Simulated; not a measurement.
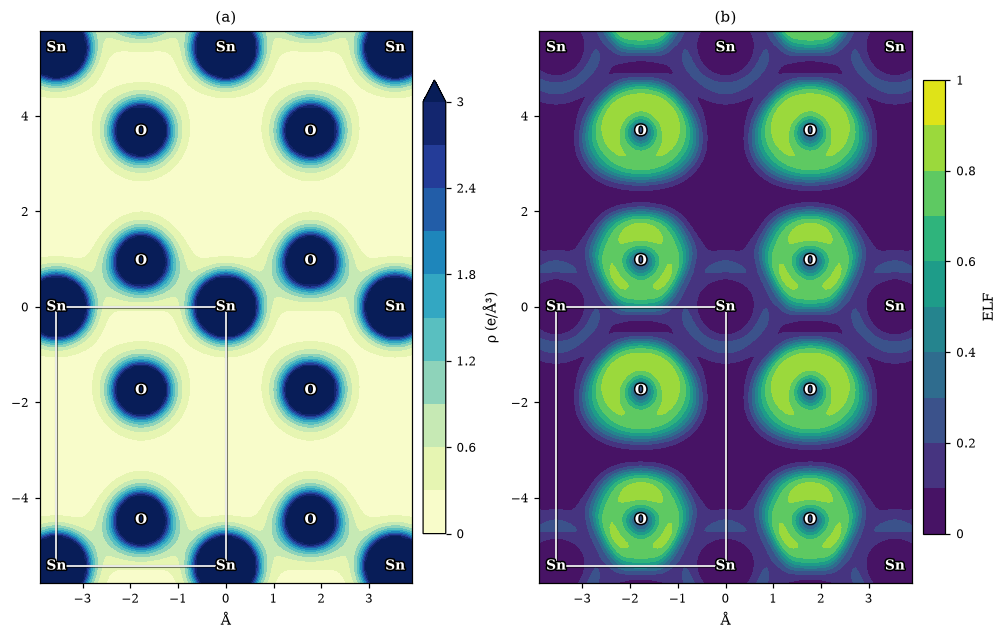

*SnO2. (a) valence electron density; (b) electron localisation function on the (100) plane of the conventional cell.*

Space group P4₂/nmc; a structure from a database of computed crystals, not necessarily the ambient phase; started from the tetragonal host prototype, which need not be the ambient phase; computed pressure about −2 GPa in this cell.

Level of theory: DFT, HSE06, plane waves, PAW.

Question: Describe what can be read from this map.

Answer: The section cuts through Sn and O sites.
Sn–O (2.02 Å): ρ is about 0.73 e/Å³ halfway; the ELF peaks at about 0.80 in the valence shell of O, 0.6 Å from its nucleus, and is about 0.25 at the midpoint (no localised pair shows between them).
Between the atoms the lowest density in this plane is 0.02 e/Å³.

The HSE06 single point behind this (6 atoms in its input) needed 22 s of wall time on one NVIDIA H100 GPU, with 2 threads of AMD EPYC 7R13 (Zen 3). The machine was shared with other jobs. The program was a development build.
